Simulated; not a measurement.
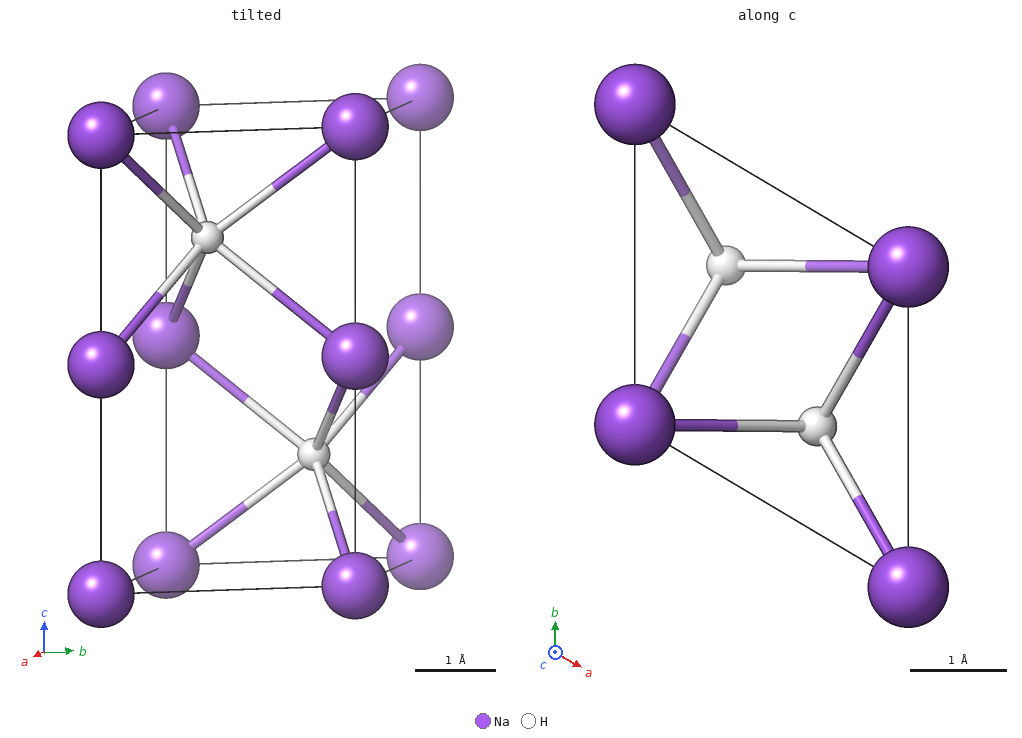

Crystal structure, ball-and-stick style, seen slightly off an axis and along the c axis. The unit cell is outlined; an atom on or near a face, edge or corner is repeated at each equivalent position.

NaH, a = 3.319 Å, b = 3.343 Å, c = 5.831 Å, α = 90.00°, β = 90.00°, γ = 120.72°. Strictly the space group is P2_1/m (No. 11, within 0.01 Å). It is a distorted form of a primitive hexagonal structure, space group P6_3/mmc (No. 194) within 0.25 Å: nickel arsenide (NiAs) type. The model was built from a structure type filled with these elements by a generator (whether the compound takes this form wasn't checked). The cell was then strained or its atoms displaced on purpose. It was run through an electronic-structure code as a DFT input.

This one geometry was computed with an electronic-structure code (DFT, plane waves, PAW) at three levels of theory: HSE06, PBE and r2SCAN. It was relaxed with r2SCAN and then strained.

How does the band gap change with the level of theory?

PBE: a gap of 3.38 eV, indirect; r2SCAN: a gap of 3.98 eV, indirect; HSE06: a gap of 4.42 eV, indirect.

Collect the results in a table.

| level | cutoff (eV) | k-mesh of the run's cell | gap (eV) | pressure (GPa) |
| --- | --- | --- | --- | --- |
| HSE06 | 420 | 6×6×4 | 4.42 | 0.2 |
| PBE | 420 | 12×12×4 | 3.38 | 0.6 |
| r2SCAN | 500 | 12×12×4 | 3.98 | 0.0 |

Gaps are taken on the k-mesh, the band path or extra points of each run.

Wall-clock times with 4 atoms in the input: PBE single point, 4.8 s; r2SCAN single point, 13 s; HSE06 single point, 64 s. They ran on 4 threads of Arm Neoverse N1. Launch command: `dft run input.yaml --threads 4 --pin off --max-ram 3686MiB --backend cpu --events-out ev --progress --plain --runs-dir out`. The times give a sense of scale, and aren't a controlled comparison. The hosts were shared with other jobs. The program was a development build.
